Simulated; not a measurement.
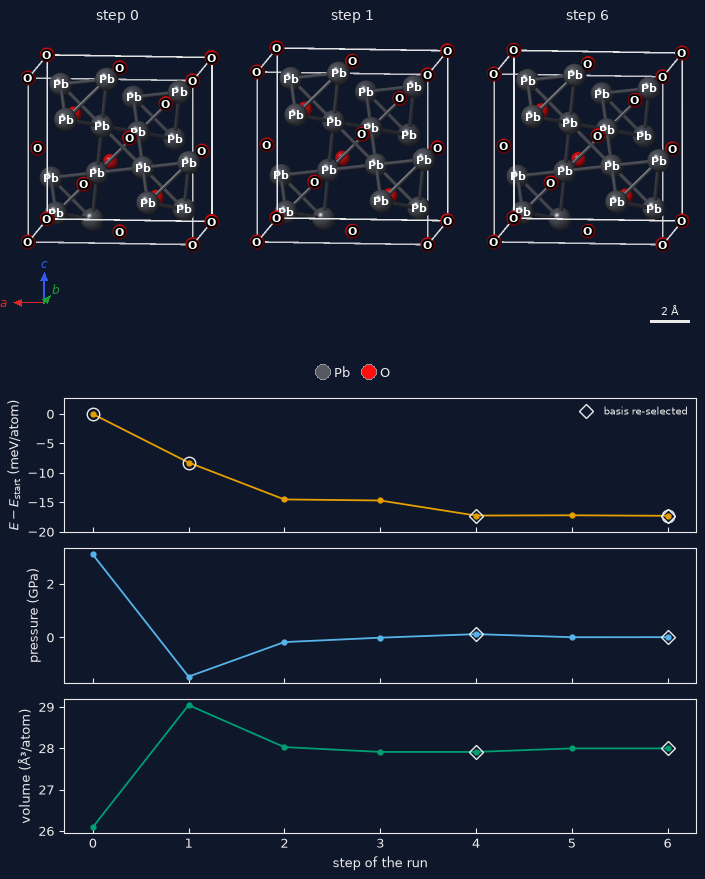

Frames of a relaxation of a crystal of Pb₂O (built on the cubic Laves (C15)_227 type), marked on the history of the run. A ball-and-stick model of the conventional cell (4 times the calculation's cell), seen from a free direction. Lengths and directions refer to the drawn axes.

Case: cubic Laves (C15) type (Fd-3m, No. 227).

Computed with DFT PBE, scalar-relativistic, plane waves, PAW. Settings: plane-wave cutoff 420 eV; k-point mesh 8 × 8 × 8; occupations gaussian; smearing width 0.1 eV; no spin polarisation; cell and atoms relaxed; force threshold 0.01 eV/Å; at most 80 steps.

Question: What happens along the run?

Answer: After 4 accepted moves (6 points after the start) the energy has fallen by 17.3 meV per atom. All forces vanish by symmetry, so only the cell relaxes. Pressure: 3.10 GPa at the start and 0.01 GPa at the end. The SCF was repeated twice at an unchanged geometry on a basis and grid sized afresh for the cell, which shifted the energy by 2.6 meV per atom at most. No atom moves by more than 0.005 Å relative to the cell. The volume changes by +7.3 %, with a = b = c 8.555 → 8.759 Å (+2.4 %). Near-neighbour distances that change, for instance: Pb–Pb 3.025 → 3.097 Å. The space group stays Fd-3m (No. 227). Energy changes below include the shifts from bases selected anew. From step 0 to 1: volume +11.3 %, energy −8.2 meV per atom. From step 1 to 6: volume −3.6 %, energy −9.0 meV per atom.

| step | E − E(0), meV/atom | pressure, GPa | volume, Å³/atom | note |
| --- | --- | --- | --- | --- |
| 0 | 0.00 | 3.10 | 26.093 |  |
| 1 | -8.23 | -1.46 | 29.046 |  |
| 2 | -14.50 | -0.17 | 28.030 |  |
| 3 | -14.67 | -0.01 | 27.914 |  |
| 4 | -17.23 | 0.13 | 27.914 | same geometry, new basis |
| 5 | -17.19 | 0.01 | 28.000 |  |
| 6 | -17.27 | 0.01 | 28.000 | same geometry, new basis |

Time and hardware: the PBE cell relaxation behind this (6 atoms in its input) took 75 s of wall time on one thread of Intel Xeon Platinum 8375C (Ice Lake), with a peak memory of 0.55 GiB. Command: `dft run input.yaml --threads 1 --pin off --max-ram 2560MiB --backend cpu --events-out ev --progress --plain --runs-dir out`. The host was shared with other jobs. The program was a development build.
